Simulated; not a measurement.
# MnSi (Pm-3m) in the unnamed code: settings compared

The runs below take MnSi through band structure, with HSE06, HSE03, HSEsol.

Everything below comes from runs of the unnamed code. Logs are shortened: lines on timing, memory, paths and dates and some standing lists are left out, and cuts for length are marked.

### 1 Starting point

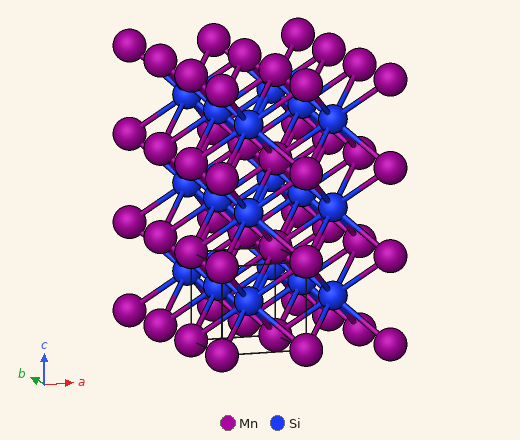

The structure, seen slightly off an axis (manganese purple, silicon blue).

The cell was built by a generator and needn't be a form met in nature.

### 2 Band structure, HSE06, collinear spin, ferromagnetic start

input reads:

```
crystal:
  lattice:
    - [3.07218072, 0.0, 0.0]
    - [0.0, 3.07218072, 0.0]
    - [0.0, 0.0, 3.07218072]
  atoms:
    - { symbol: Mn, position: [0.0, 0.0, 0.0], spin: 4.0 }
    - { symbol: Si, position: [0.5, 0.5, 0.5] }
hamiltonian:
  xc: hse06
  pseudopotentials: { kind: paw }
magnetization:
  spin_polarized: true
kpoints:
  mp_grid: { grid: [5, 5, 5] }
  band_path:
    path:
      - [[0.0, 0.0, 0.0], [0.0, 0.5, 0.0], [0.5, 0.5, 0.0], [0.0, 0.0, 0.0], [0.5, 0.5, 0.5], [0.0, 0.5, 0.0]]
      - [[0.5, 0.5, 0.0], [0.5, 0.5, 0.5]]
    npoints: 4
scf:
  occupations: { method: fermi_dirac, width: 0.05 }
  n_extra_bands: 6
output:
  forces: true
  stress: true
  eigenvalues: true
  fatbands: false
  write_density: true
  write_potential: true
  elf: true
  volumetric_format: npy
```

Potentials or basis: unnamed-code PAW.

Log:

```text
[... 2 lines left out ...]
scf.n_extra_bands = 6 over 10 filled bands (N_el = 19.0): the run solves 16 bands
GPUs: using 1 of 1 available (devices: 1).
Engine: dft, x86_64-unknown-linux-gnu
Pseudopotentials: kind: paw
Pseudopotential: Mn, paw, valence charge 15, recommended cutoff 420 eV (normal), Mn.paw
Pseudopotential: Si, paw, valence charge 4, recommended cutoff 420 eV (normal), Si.paw
Functional definition: HSE06
  parameter a = 0.25
  parameter omega = 0.11/bohr
  exchange = pbe_x - a*pbe_x_sr(omega) + a*exact_x_sr(omega)
  correlation = pbe_c
device memory: the entry about to start is reckoned to put 0.7 GiB on a device that reports 65.4 GiB free (of which the cap on the GPU budget leaves the run 18.0 GiB)
GPU FFT provider: cuFFT
GPU libraries: cuBLAS 13.8.2, cuFFT 12.4.0, cuSOLVER 12.3.4
Crystal: 2 atoms, lattice volume = 28.996 Å³
Basis set: ecut = 420 eV, 587 PW (Γ), exchange–correlation on 48×48×48 points (8 copies of the dense FFT grid, shifted against one another)
Bands: 16, of which v1, the nominal top of the filled ones, is band 10 counted from 1 (9 counted from 0)
Symmetry: 48 space group operations
Space group: Pm-3m (ITA 221), of the structure as read, at distance tolerance 3.1e-5 Å
Magnetic group: BNS 221.92 (UNI 1594), of the structure as read, at distance tolerance 3.1e-5 Å
k-points: 10 of 125
Non-local potential: Mn, projectors of the file, l = 0: 3, l = 1: 2, l = 2: 3, l = 3: 1
Non-local potential: Si, projectors of the file, l = 0: 2, l = 1: 2, l = 2: 2
PAW form: soft (Blöchl's): semilocal exchange-correlation on the pseudo side does not see the compensation charge
PAW frozen core: Mn, regenerated for the run's functional, and the local potential with it (the file was generated under x = pbe(κ = 0.804, μ = 0.2195149727645171), c = pbe(β = 0.06672455060314922))
PAW frozen core: Si, regenerated for the run's functional, and the local potential with it (the file was generated under x = pbe(κ = 0.804, μ = 0.2195149727645171), c = pbe(β = 0.06672455060314922))
PAW one-centre angular grid: Mn, 590 points (default); XC on 64 Gauss nodes
PAW one-centre angular grid: Si, 110 points (default); XC on 64 Gauss nodes
Initial density: superposition of atomic densities (chi_scale 0.1, normalization cell)
Starting moments: Σ|m| = 4 μB on 1 of 2 sites
Initial wavefunctions: pseudopotential atomic-orbital guess
GPU buffer pool allocated for 13824 grid points (all kernels)
GPU transforms: local potential and band sums: pruned to the plane-wave sphere, on 24×24×24
Functional: x = pbe(κ = 0.804, μ = 0.2195149727645171), c = pbe(β = 0.06672455060314922), warm-up for x = pbe(κ = 0.804, μ = 0.2195149727645171) + 0.25 (exact − pbe) at short range (hse, ω = 0.20786987370883472 Å⁻¹), c = pbe(β = 0.06672455060314922); HSE06 as pw.x's `hse` composes it (authors' and Libxc's form: `xc: wpbeh`)
iter 1 solved again at ethr=3.62e-3 eV; its pass at ethr=1.00e-1 eV (dr2=6.87e-1 eV) is discarded
SCF iter   1: F=—  HF=-4534.139400 eV  |F-HF|=—  |Δ(HF+E_count)|=         —  Δρ=7.27e-2 (↑4.00e-2 ↓7.27e-2)  dr2=6.84e-1  dr2_m=7.84e-1  M=2.931 μB ∫|m|=3.172 μB  β_m=0.30  ethr=3.62e-3  ⟨swp⟩=2.8  Hψ=1665  notcnv=0
preconditioner: auto → none  [metal: Δε(μ)=0.050 eV  Ē_g=8.727 eV  σ=0.050 eV  W_gap=0.24  n_scr=6 (ndim 8)  ℏωp=22.9 eV  f_vac=0.000  D(μ)=3.45/eV (n_scr^D=56)  sad-step TF]
SCF iter   2: F=—  HF=-4534.260088 eV  |F-HF|=—  |Δ(HF+E_count)|=   1.21e-1  Δρ=4.50e-2 (↑4.48e-2 ↓4.50e-2)  dr2=1.29e-1  dr2_m=5.12e-1  M=2.858 μB ∫|m|=3.139 μB  β_m=0.30  ethr=3.60e-3  ⟨swp⟩=2.0  Hψ=640  notcnv=0
[... 4 lines left out ...]
[... 105 lines left out ...]
[... 1 line left out ...]
SCF iter   8: F=—  HF=-4533.828559 eV  |F-HF|=—  |Δ(HF+E_count)|=   2.21e-7  Δρ=5.15e-6 (↑5.15e-6 ↓4.65e-6)  dr2=8.97e-9  dr2_m=4.71e-9  M=3.877 μB ∫|m|=4.267 μB  β_m=0.89  ethr=1.00e-12  ⟨swp⟩=5.0  Hψ=972  notcnv=0
[... 1 lines left out ...]
SCF 5 converged in 9 iterations: F = -4533.828559 eV  dr2 = 4.36e-9
  Residual-converged pass: ⟨swp⟩=1.2  Hψ=326  notcnv=0  max |occ|·‖R‖ = 2.4e-6 eV (tolerance 2.4e-6 eV)  dr2=4.36e-9  dr2_m=8.95e-10  dr2_onsite=9.87e-10  max |Δocc| = 1.4e-13
hybrid outer 4: dexx = +2.641e-5 eV, tail = 1.62e-6 eV, magnetization grown 1.0077 times (not accepted), Δε = 2.87e-2 eV (about 5.38e-3 eV left of the loop's levels)
GPU FFT provider: cuFFT
GPU libraries: cuBLAS 13.8.2, cuFFT 12.4.0, cuSOLVER 12.3.4
GPU buffer pool allocated for 13824 grid points (all kernels)
GPU transforms: local potential and band sums: pruned to the plane-wave sphere, on 24×24×24
Exchange kernel: α = 0.2500, screened, ω = 0.2079 Å⁻¹, Wigner–Seitz truncation, v(0) = 1030.6416 eV·Å³, q-mesh 5×5×5, nearest image of the exchange supercell L = 15.36 Å, pair-density grid 15×15×15, without the augmentation charges, whose exchange is taken in its separable form by FFT convolution over the k-point mesh (sized by the pseudopotential files, 24×24×24 at the most), smooth part of the exact exchange by density-matrix convolution in up to 1.31 GiB of GPU memory as planned if the GPU has room (build and FFT work areas not counted)
Frozen-core exchange: fock
[... 3 lines left out ...]
SCF 6 converged in 2 iterations: F = -4533.828559 eV  dr2 = 7.28e-10
  Residual-converged pass: ⟨swp⟩=2.5  Hψ=524  notcnv=0  max |occ|·‖R‖ = 2.4e-6 eV (tolerance 2.4e-6 eV)  dr2=7.30e-10  dr2_m=9.02e-10  dr2_onsite=6.48e-10  max |Δocc| = 1.1e-12
hybrid outer 5: dexx = +1.901e-9 eV, tail = 6.07e-9 eV, Δε = 1.44e-4 eV (about 1.13e-4 eV left of the loop's levels), ΔF = 7.57e-28 eV/Å (tail inf)
device memory: the entry about to start is reckoned to put 0.3 GiB on a device that reports 57.6 GiB free (of which the cap on the GPU budget leaves the run 18.0 GiB)
NSCF: frozen V_eff on 26 k-points, pencils in batches of 32, up to order 72
this state was not tested for a lower state beside it, because the functional holds exact exchange (a hybrid, or Hartree-Fock), whose exchange loop this test does not read (fock_operator); the stability check (scf.self_checks: high) cannot read this state: a pseudopotential is PAW: the check reads norm-conserving sets alone
hybrid SCF converged: 5 outer / 50 inner (+17 warm-up), last move |dexx| = 1.90e-9 eV, tail = 6.07e-9 eV
Magnetization: 3.8769 μB (11.4385 up, 7.5615 down)
Absolute magnetization: 4.2672 μB (∫|ρ↑−ρ↓|, with the PAW one-centre terms)
Spin contamination: 0.3302 ħ² per cell (⟨S²⟩ above its minimum at these occupations)
Per-site moments (μB) at R_I (Å): [(3.9525058099929, 1.0974919512714165), (-0.11271932170194206, 1.0974919512714165)]
Free energy (F): -4533.828559 eV
Frozen-core exchange: fock
Harris-Foulkes:  -4533.828559 eV  (|F-HF|=4.89e-10)
Internal energy: -4533.818928 eV  (E = F + TS)
E sigma→0 (E₀):  -4533.823744 eV
Entropy (-TS):   -0.009631 eV (-4.816 meV/atom)
Fermi energy:    13.435152 eV
--- Per-component energies (eV) ---
  E_band       = -290.666685
  E_kinetic    = 342.751648
  E_local      = -2312.826335  (includes V_loc(G=0)·N_el)
  E_nonlocal   = 274.979315
  E_hartree    = 975.803893
  E_xc         = -135.685711
  E_vxc        = -153.089140  (∫ρ·V_xc dr)
  E_exx        = -71.276994  (= α·E_x^exact, valence–valence)
  E_paw        = -1779.287371  (= ΣΔE_a)
  E_vpaw       = -251.535372  (= ΣTr[D̂ρ^β])
  E_aug_tail   = -0.000003  (compensation charges beyond the density's cutoff)
  E_ewald      = -1828.021692
  E_core_change = -0.255679  (= ΣΔE_core)
  E_smearing   = -0.009631  (= −TS)
  E_closure    = -0.000000  (closes the sum)
  Σ components = -4533.828559   (vs F -4533.828559, Δ=0.00e0)
--- Forces (eV/Å), atoms counted from 1 ---
  atom   1  Mn     0.00000000     0.00000000     0.00000000
  atom   2  Si    -0.00000000    -0.00000000    -0.00000000
  max |Σ_I F_I| component: 7.40e-28 eV/Å
--- Stress (GPa, compression-positive) ---
        4.772151       0.000000       0.000000
       -0.000000       4.772151       0.000000
        0.000000       0.000000       4.772151
  P = ⅓ Tr σ = 4.7722 GPa (47.722 kbar)
--- Band table (eV; the first three rows and the last of 20) ---
  k-point 0 ↑: bands = ["-74.4760", "-41.8248", "-41.8248", "-41.8248", "-0.6146", "6.9626", "6.9626", "8.7470", "8.7470", "8.7470", "15.4136", "15.4136", "15.4136", "20.1858", "20.1858", "21.5132"]
  k-point 1 ↑: bands = ["-74.4749", "-41.8402", "-41.8232", "-41.8232", "0.0734", "6.9153", "7.0840", "8.4160", "8.4160", "8.7788", "12.0570", "16.3956", "16.3956", "20.1893", "21.2743", "25.1814"]
  k-point 2 ↑: bands = ["-74.4731", "-41.8653", "-41.8207", "-41.8207", "1.9677", "5.3722", "7.2899", "7.9675", "7.9675", "8.8288", "9.8047", "18.6760", "18.6760", "20.1864", "22.2950", "22.8888"]
  k-point 9 ↓: bands = ["-69.0477", "-36.0091", "-36.0073", "-36.0073", "6.1185", "8.8345", "8.8345", "11.4294", "14.3888", "14.7641", "14.7641", "17.7527", "17.7527", "20.0378", "20.0378", "20.2017"]
```

Run time: 62 s. Hardware: 1 × NVIDIA H100 80GB HBM3 with 2 threads of AMD EPYC 7R13 (Zen 3), shared host; peak memory 1.7 GiB.

Results:

- Free energy: -4533.8286 eV
- Pressure: 4.8 GPa
- Band gap on the k mesh: none (metal or under the smearing width)
- Net moment: 3.88 μB per cell
- Absolute moment: 4.27 μB per cell
- Site moments: Mn +3.95; Si -0.11 μB

Levels at the corners of the path, in eV from the Fermi level:
Spin up:
```csv
point,band 7,band 8,band 9,band 10,band 11,band 12,band 13,band 14,band 15,band 16
Γ,-6.47,-4.69,-4.69,-4.69,1.98,1.98,1.98,6.75,6.75,8.08
X,-6.11,-5.54,-5.54,-4.60,-3.76,6.04,6.04,6.75,8.45,8.45
M,-5.26,-5.26,-5.23,-5.23,-4.34,-1.90,0.35,6.19,11.80,12.41
Γ,-6.47,-4.69,-4.69,-4.69,1.98,1.98,1.98,6.75,6.75,8.08
R,-7.39,-4.29,-4.29,-4.04,1.01,1.01,1.01,1.45,1.45,1.45
X,-6.11,-5.54,-5.54,-4.60,-3.76,6.04,6.04,6.75,8.45,8.45
M,-5.26,-5.26,-5.23,-5.23,-4.34,-1.90,0.35,6.19,11.80,12.41
R,-7.39,-4.29,-4.29,-4.04,1.01,1.01,1.01,1.45,1.45,1.45
```
Spin down:
```csv
point,band 5,band 6,band 7,band 8,band 9,band 10,band 11,band 12
Γ,-14.02,-1.14,-1.14,2.06,2.06,2.06,2.78,2.78
X,-10.83,-8.29,0.13,0.13,0.43,3.03,3.79,6.25
M,-8.68,-5.31,-5.31,-2.12,1.54,1.54,3.78,4.26
Γ,-14.02,-1.14,-1.14,2.06,2.06,2.06,2.78,2.78
R,-4.84,-4.84,-4.84,-4.24,1.68,1.68,1.68,3.82
X,-10.83,-8.29,0.13,0.13,0.43,3.03,3.79,6.25
M,-8.68,-5.31,-5.31,-2.12,1.54,1.54,3.78,4.26
R,-4.84,-4.84,-4.84,-4.24,1.68,1.68,1.68,3.82
```

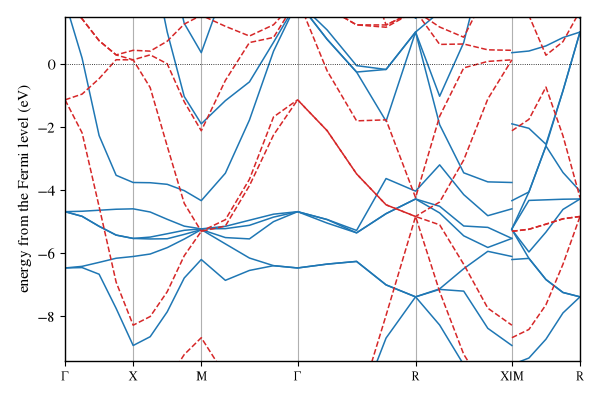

Bands along the path; spin up solid blue, spin down dashed red. Deeper bands lie below the picture.

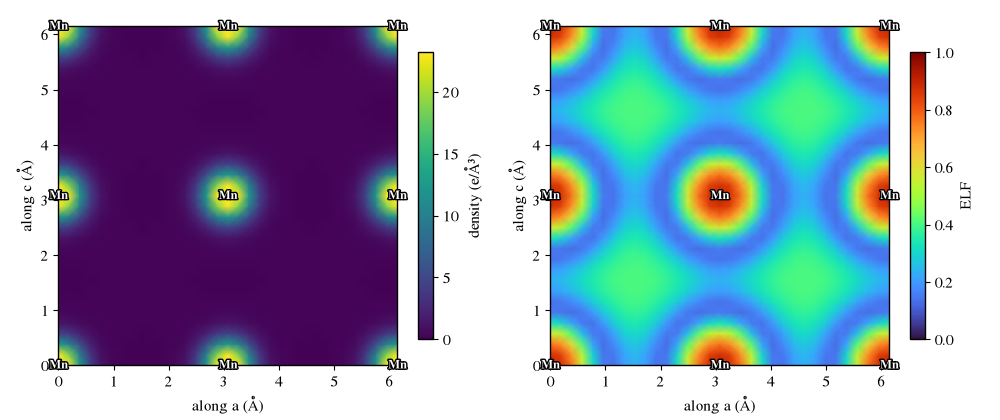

Density (left) and ELF (right) in the ac plane at y = 0.000 (fractional), which holds Mn. Only atoms in the plane are labelled; the density scale stops at 23.19 e/Å³. Both are smooth pseudo-fields of the valence electrons: close to the nuclei they are not physical.

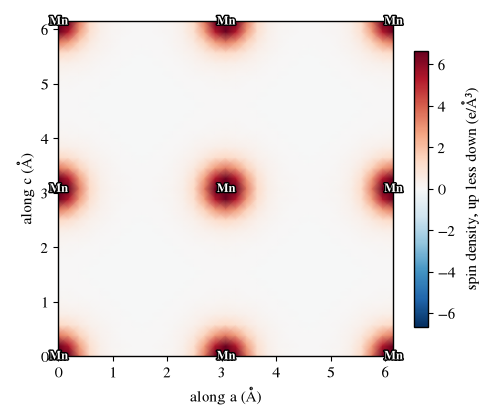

Spin density in the ac plane at y = 0.000 (fractional), which holds Mn.

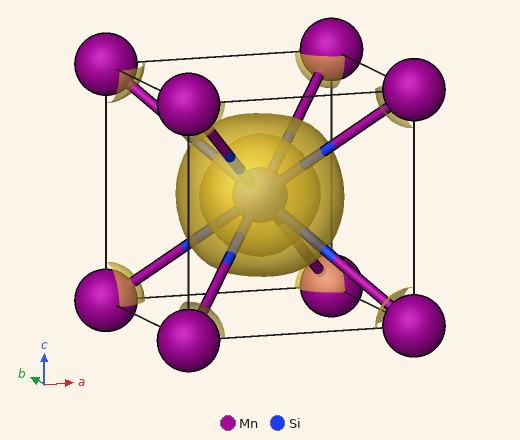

Surface of ELF = 0.66, just under the lower of the main maxima, in one cell; it is cut at the cell's faces.

Maxima of ELF: 0.72 in the shell around Si, 0.9 Å from Si.

Caveat: the k mesh is coarse (spacing up to 0.41 Å⁻¹), so the values aren't converged, least of all with exact exchange; the magnetic or orbital state may not be the lowest; the PAW data sets come from PBE, with cores solved anew for the run's functional, which leaves a small shift of forces and pressure; the thresholds are loose for stress.

(Continued in part 2 of 2.)
